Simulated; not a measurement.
System: AlIn₃N₄ (ordered alloy on zincblende lattice), space group P-4m2 (No. 115), 8 atoms in the cell, relaxed with r2SCAN.

```cif
data_structure
_symmetry_space_group_name_H-M 'P-4m2'
_symmetry_Int_Tables_number 115
_cell_length_a 3.4101
_cell_length_b 3.4101
_cell_length_c 9.7246
_cell_angle_alpha 90.000
_cell_angle_beta 90.000
_cell_angle_gamma 90.000
_cell_volume 113.09
loop_
_atom_site_label
_atom_site_type_symbol
_atom_site_symmetry_multiplicity
_atom_site_Wyckoff_symbol
_atom_site_fract_x
_atom_site_fract_y
_atom_site_fract_z
_atom_site_occupancy
Al1 Al 1 a 0.00000 0.00000 0.00000 1
N1 N 2 g 0.00000 0.50000 0.09575 1
In1 In 2 f 0.50000 0.50000 0.23155 1
N2 N 2 g 0.50000 0.00000 0.36582 1
In2 In 1 d 0.00000 0.00000 0.50000 1
```

Method: PBE, built-in PAW set, no spin polarisation, no spin-orbit coupling, 8×8×4 k mesh, 420 eV cutoff, Fermi-Dirac smearing of 0.02 eV.

What does the calculation give for the electronic structure? The path is Γ–X–M–Γ–Z–R–A–Z|X–R|M–A.

The material is gapped. The gap along this path is 0.25 eV and direct: both edges lie at Γ. Two bands meet at the valence-band top at Γ: it is doubly degenerate (spin aside). The direct gaps are 0.25 eV at Γ and 1.56 eV at Z.

LDA, GGA and most meta-GGA functionals understate gaps. The cell is at 4 GPa in this functional. The cell was built by a generator and needn't be a form met in nature.

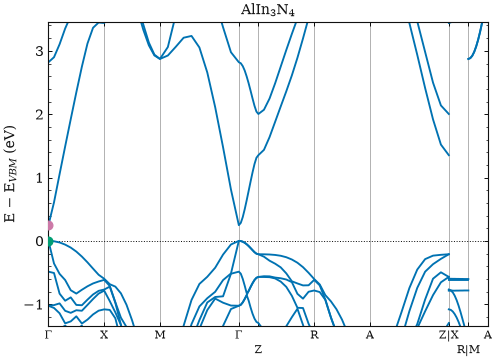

Band structure. Energies are counted from the top of the valence band.

Timing: the PBE band structure behind this (8 atoms in its input) needed 4.5 s on 4 threads of Intel Xeon 6975P-C (Granite Rapids), with a peak memory of 0.59 GiB. The command was `dft run input.yaml --threads 4 --pin off --max-ram 6451MiB --backend cpu --events-out ev --progress --plain --runs-dir out`. The host was shared with other jobs. The program was a development build.
